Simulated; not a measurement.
## Geometry relaxation of OF$_{2}$ (part 3 of 3)

OF$_{2}$ (P-3m1, 6 atoms in the cell); DFT, r2SCAN+rVV10, plane waves, PAW, no spin polarisation; cutoff 500 eV, 12×12×2 k-mesh, Fermi–Dirac smearing of 0.03 eV. The structure was built on a prototype by a generator. The geometry comes from this level: PBEsol.

Geometry of the input (Å; fractional positions):
```
2.6304  0.0000  0.0000
-1.3152  2.2780  0.0000
0.0000  0.0000  15.9832
O  0.6667  0.3333  0.1462
O  0.3333  0.6667  0.8538
F  0.3333  0.6667  0.2272
F  0.6667  0.3333  0.9354
F  0.3333  0.6667  0.0646
F  0.6667  0.3333  0.7728
```

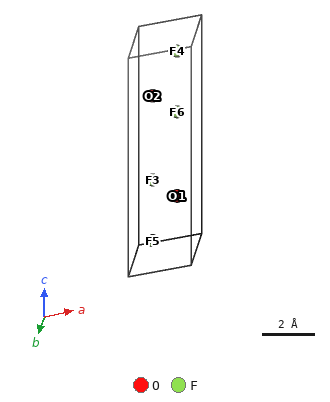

Fig. 1: The geometry at step 20 of the log (ball-and-stick view of the cell of the calculation, seen at an oblique angle; atoms are numbered from 1 in the order of the input).

## Trajectory as extended XYZ, continued
```
6
Lattice="2.5810 0.0000 0.0000 -1.2905 2.2352 0.0000 0.0000 0.0000 11.8387" Properties=species:S:1:pos:R:3:forces:R:3 step=12 energy=-4348.68347 pressure_GPa=1.02 accepted=F
O     1.2905    0.7451    2.3105    0.0000   0.0000   0.1855
O     0.0000    1.4902    9.5282    0.0000   0.0000  -0.1855
F     0.0000    1.4902    3.6375    0.0000   0.0000   0.0540
F     1.2905    0.7451   10.8417    0.0000   0.0000   0.2037
F     0.0000    1.4902    0.9970    0.0000   0.0000  -0.2037
F     1.2905    0.7451    8.2012    0.0000   0.0000  -0.0540
6
Lattice="2.5819 0.0000 0.0000 -1.2910 2.2360 0.0000 0.0000 0.0000 12.2002" Properties=species:S:1:pos:R:3:forces:R:3 step=13 energy=-4348.68421 pressure_GPa=-0.09
O     1.2910    0.7453    2.3407    0.0000   0.0000   0.0286
O     0.0000    1.4907    9.8595    0.0000   0.0000  -0.0286
F     0.0000    1.4907    3.6727    0.0000   0.0000  -0.0128
F     1.2910    0.7453   11.1950    0.0000   0.0000   0.0072
F     0.0000    1.4907    1.0052    0.0000   0.0000  -0.0072
F     1.2910    0.7453    8.5275    0.0000   0.0000   0.0128
6
Lattice="2.5819 0.0000 0.0000 -1.2909 2.2359 0.0000 0.0000 0.0000 11.9142" Properties=species:S:1:pos:R:3:forces:R:3 step=14 energy=-4348.68794 pressure_GPa=0.24
O     1.2909    0.7453    2.3339    0.0000   0.0000  -0.0101
O     0.0000    1.4906    9.5803    0.0000   0.0000   0.0101
F     0.0000    1.4906    3.6593    0.0000   0.0000   0.0527
F     1.2909    0.7453   10.9139    0.0000   0.0000   0.0232
F     0.0000    1.4906    1.0003    0.0000   0.0000  -0.0232
F     1.2909    0.7453    8.2549    0.0000   0.0000  -0.0527
6
Lattice="2.5825 0.0000 0.0000 -1.2912 2.2365 0.0000 0.0000 0.0000 11.5493" Properties=species:S:1:pos:R:3:forces:R:3 step=15 energy=-4348.69434 pressure_GPa=0.27
O     1.2912    0.7455    2.3265    0.0000   0.0000   0.0198
O     0.0000    1.4910    9.2228    0.0000   0.0000  -0.0198
F     0.0000    1.4910    3.6530    0.0000   0.0000   0.0462
F     1.2912    0.7455   10.5544    0.0000   0.0000   0.0331
F     0.0000    1.4910    0.9950    0.0000   0.0000  -0.0331
F     1.2912    0.7455    7.8963    0.0000   0.0000  -0.0462
6
Lattice="2.5833 0.0000 0.0000 -1.2917 2.2372 0.0000 0.0000 0.0000 11.0791" Properties=species:S:1:pos:R:3:forces:R:3 step=16 energy=-4348.70508 pressure_GPa=0.57
O     1.2917    0.7457    2.3150    0.0000   0.0000   0.0396
O     0.0000    1.4915    8.7641    0.0000   0.0000  -0.0396
F     0.0000    1.4915    3.6380    0.0000   0.0000   0.0892
F     1.2917    0.7457   10.0906    0.0000   0.0000   0.0714
F     0.0000    1.4915    0.9885    0.0000   0.0000  -0.0714
F     1.2917    0.7457    7.4410    0.0000   0.0000  -0.0892
6
Lattice="2.5846 0.0000 0.0000 -1.2923 2.2383 0.0000 0.0000 0.0000 10.6684" Properties=species:S:1:pos:R:3:forces:R:3 step=17 energy=-4348.72159 pressure_GPa=0.51
O     1.2923    0.7461    2.3071    0.0000   0.0000   0.0989
O     0.0000    1.4922    8.3612    0.0000   0.0000  -0.0989
F     0.0000    1.4922    3.6330    0.0000   0.0000   0.0774
F     1.2923    0.7461    9.6842    0.0000   0.0000   0.0924
F     0.0000    1.4922    0.9842    0.0000   0.0000  -0.0924
F     1.2923    0.7461    7.0354    0.0000   0.0000  -0.0774
6
Lattice="2.5862 0.0000 0.0000 -1.2931 2.2397 0.0000 0.0000 0.0000 10.2764" Properties=species:S:1:pos:R:3:forces:R:3 step=18 energy=-4348.74531 pressure_GPa=0.34
O     1.2931    0.7466    2.2949    0.0000   0.0000   0.1501
O     0.0000    1.4931    7.9815    0.0000   0.0000  -0.1501
F     0.0000    1.4931    3.6249    0.0000   0.0000   0.0591
F     1.2931    0.7466    9.3034    0.0000   0.0000   0.0807
F     0.0000    1.4931    0.9729    0.0000   0.0000  -0.0807
F     1.2931    0.7466    6.6515    0.0000   0.0000  -0.0591
6
Lattice="2.5888 0.0000 0.0000 -1.2944 2.2419 0.0000 0.0000 0.0000 9.8895" Properties=species:S:1:pos:R:3:forces:R:3 step=19 energy=-4348.77589 pressure_GPa=0.37
O     1.2944    0.7473    2.2797    0.0000   0.0000   0.1570
O     0.0000    1.4946    7.6097    0.0000   0.0000  -0.1570
F     0.0000    1.4946    3.6097    0.0000   0.0000   0.0766
F     1.2944    0.7473    8.9311    0.0000   0.0000   0.0544
F     0.0000    1.4946    0.9583    0.0000   0.0000  -0.0544
F     1.2944    0.7473    6.2798    0.0000   0.0000  -0.0766
6
Lattice="2.5924 0.0000 0.0000 -1.2962 2.2451 0.0000 0.0000 0.0000 9.5673" Properties=species:S:1:pos:R:3:forces:R:3 step=20 energy=-4348.80642 pressure_GPa=0.24
O     1.2962    0.7484    2.2749    0.0000   0.0000   0.1833
O     0.0000    1.4967    7.2924    0.0000   0.0000  -0.1833
F     0.0000    1.4967    3.6093    0.0000   0.0000   0.0311
F     1.2962    0.7484    8.6134    0.0000   0.0000   0.0356
F     0.0000    1.4967    0.9539    0.0000   0.0000  -0.0356
F     1.2962    0.7484    5.9580    0.0000   0.0000  -0.0311
6
Lattice="2.5922 0.0000 0.0000 -1.2961 2.2449 0.0000 0.0000 0.0000 9.5067" Properties=species:S:1:pos:R:3:forces:R:3 step=21 energy=-4348.82649 pressure_GPa=-1.09
O     1.2961    0.7483    2.3655    0.0000   0.0000  -0.0626
O     0.0000    1.4966    7.1412    0.0000   0.0000   0.0626
F     0.0000    1.4966    3.7029    0.0000   0.0000  -0.0286
F     1.2961    0.7483    8.4875    0.0000   0.0000  -0.1131
F     0.0000    1.4966    1.0192    0.0000   0.0000   0.1131
F     1.2961    0.7483    5.8038    0.0000   0.0000   0.0286
6
Lattice="2.5864 0.0000 0.0000 -1.2932 2.2399 0.0000 0.0000 0.0000 8.8459" Properties=species:S:1:pos:R:3:forces:R:3 step=22 energy=-4348.71209 pressure_GPa=8.24 accepted=F
O     1.2932    0.7466    2.2792    0.0000   0.0000  -0.2529
O     0.0000    1.4933    6.5667    0.0000   0.0000   0.2529
F     0.0000    1.4933    3.5534    0.0000   0.0000   0.2644
F     1.2932    0.7466    7.8593    0.0000   0.0000   0.3688
F     0.0000    1.4933    0.9866    0.0000   0.0000  -0.3688
F     1.2932    0.7466    5.2925    0.0000   0.0000  -0.2644
6
Lattice="2.5871 0.0000 0.0000 -1.2936 2.2405 0.0000 0.0000 0.0000 9.4492" Properties=species:S:1:pos:R:3:forces:R:3 step=23 energy=-4348.82972 pressure_GPa=0.00
O     1.2936    0.7468    2.3579    0.0000   0.0000   0.0015
O     0.0000    1.4937    7.0913    0.0000   0.0000  -0.0015
F     0.0000    1.4937    3.6927    0.0000   0.0000   0.0031
F     1.2936    0.7468    8.4263    0.0000   0.0000  -0.0034
F     0.0000    1.4937    1.0229    0.0000   0.0000   0.0034
F     1.2936    0.7468    5.7565    0.0000   0.0000  -0.0031
6
Lattice="2.5867 0.0000 0.0000 -1.2933 2.2401 0.0000 0.0000 0.0000 9.4494" Properties=species:S:1:pos:R:3:forces:R:3 step=24 energy=-4348.82976 pressure_GPa=0.03
O     1.2933    0.7467    2.3641    0.0000   0.0000  -0.0119
O     0.0000    1.4934    7.0852    0.0000   0.0000   0.0119
F     0.0000    1.4934    3.6985    0.0000   0.0000   0.0049
F     1.2933    0.7467    8.4209    0.0000   0.0000  -0.0045
F     0.0000    1.4934    1.0285    0.0000   0.0000   0.0045
F     1.2933    0.7467    5.7509    0.0000   0.0000  -0.0049
6
Lattice="2.5871 0.0000 0.0000 -1.2935 2.2405 0.0000 0.0000 0.0000 9.4501" Properties=species:S:1:pos:R:3:forces:R:3 step=25 energy=-4348.82975 pressure_GPa=0.00
O     1.2935    0.7468    2.3629    0.0000   0.0000  -0.0003
O     0.0000    1.4936    7.0872    0.0000   0.0000   0.0003
F     0.0000    1.4936    3.6979    0.0000   0.0000  -0.0001
F     1.2935    0.7468    8.4221    0.0000   0.0000   0.0003
F     0.0000    1.4936    1.0280    0.0000   0.0000  -0.0003
F     1.2935    0.7468    5.7523    0.0000   0.0000   0.0001
6
Lattice="2.5871 0.0000 0.0000 -1.2935 2.2405 0.0000 0.0000 0.0000 9.4501" Properties=species:S:1:pos:R:3:forces:R:3 step=26 energy=-4348.79936 pressure_GPa=0.01
O     1.2935    0.7468    2.3629    0.0000   0.0000  -0.0003
O     0.0000    1.4936    7.0872    0.0000   0.0000   0.0003
F     0.0000    1.4936    3.6979    0.0000   0.0000   0.0046
F     1.2935    0.7468    8.4221    0.0000   0.0000   0.0050
F     0.0000    1.4936    1.0280    0.0000   0.0000  -0.0050
F     1.2935    0.7468    5.7523    0.0000   0.0000  -0.0046
6
Lattice="2.5897 0.0000 0.0000 -1.2949 2.2427 0.0000 0.0000 0.0000 9.4230" Properties=species:S:1:pos:R:3:forces:R:3 step=27 energy=-4348.79957 pressure_GPa=-0.00
O     1.2949    0.7476    2.3559    0.0000   0.0000   0.0000
O     0.0000    1.4952    7.0671    0.0000   0.0000   0.0000
F     0.0000    1.4952    3.6898    0.0000   0.0000   0.0003
F     1.2949    0.7476    8.4009    0.0000   0.0000   0.0006
F     0.0000    1.4952    1.0221    0.0000   0.0000  -0.0006
F     1.2949    0.7476    5.7332    0.0000   0.0000  -0.0003
6
Lattice="2.5897 0.0000 0.0000 -1.2949 2.2427 0.0000 0.0000 0.0000 9.4230" Properties=species:S:1:pos:R:3:forces:R:3 step=28 energy=-4348.79948 pressure_GPa=-0.00
O     1.2949    0.7476    2.3559    0.0000   0.0000  -0.0001
O     0.0000    1.4952    7.0671    0.0000   0.0000   0.0001
F     0.0000    1.4952    3.6898    0.0000   0.0000   0.0003
F     1.2949    0.7476    8.4009    0.0000   0.0000   0.0006
F     0.0000    1.4952    1.0221    0.0000   0.0000  -0.0006
F     1.2949    0.7476    5.7332    0.0000   0.0000  -0.0003
```

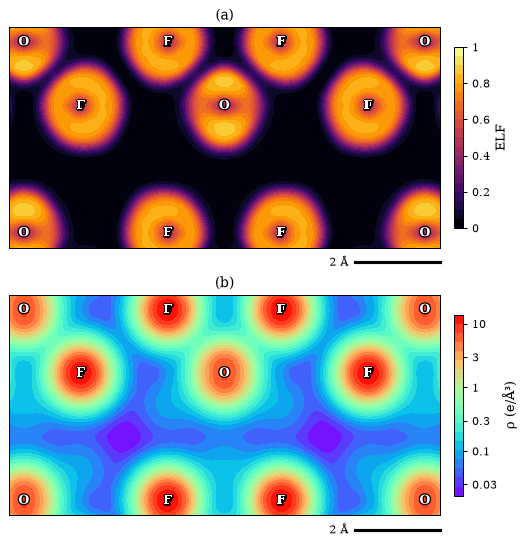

Fig. 2: (a) electron localisation function; (b) valence pseudo-density on the (110) plane of the conventional cell. Atoms in the plane: O and F. Away from the nuclei the density in this plane falls to 0.02 e/Å³ at its lowest. In a PAW calculation such maps are meaningful between the atoms, not at the nuclei.

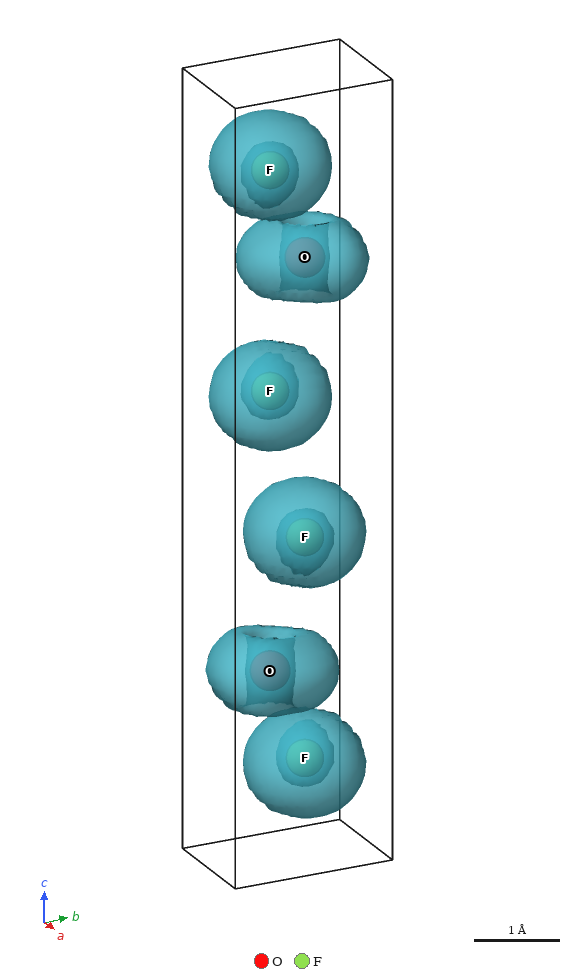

Fig. 3: Isosurface of the electron localisation function at 0.75 (cyan), seen slightly off an axis. Only the valence region is drawn (cores and ρ < 0.01 e/Å³ removed). Sticks mark near contacts. The outline is the cell set on symmetry axes.

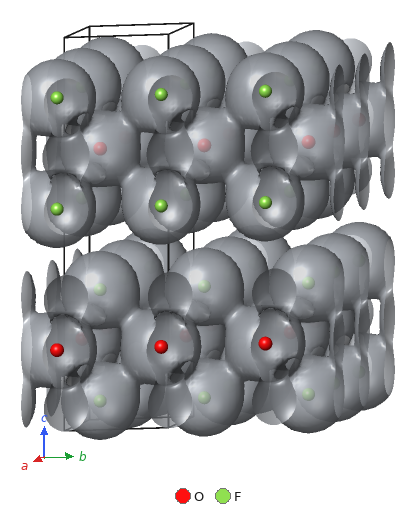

Fig. 4: Isosurface of the valence charge density (pseudo) at 0.3 e/Å³ (grey), seen slightly off an axis. Sticks mark near contacts. The outline is the cell set on symmetry axes. At this value the density is joined into sheets; it holds about 90 % of the electrons treated as valence. On the grid the lowest density along these lines, outside the cores, is 0.41 e/Å³ (O–F, 2.00 Å).

## Results in brief

```csv
quantity,value
outcome,converged
space group (tolerance 0.01 Å),P-3m1 (164) → P6₃/mmc (194)
electrons treated,40
free energy,−4348.7995 eV
Fermi energy,1.608 eV
band gap,none (metallic)
pressure,0.00 GPa
final volume,54.73 Å³
largest force (length of the vector) at the end,0.001 eV/Å
final cell,"a = 2.590 Å, b = 2.590 Å, c = 9.423 Å, α = 90.00°, β = 90.00°, γ = 120.00°"
hardware,"2 threads of AMD EPYC (Zen 3), 32 GiB of memory available, shared host"
wall time,3.8 min (CPU time 7.6 min)
peak memory,0.82 GiB
```
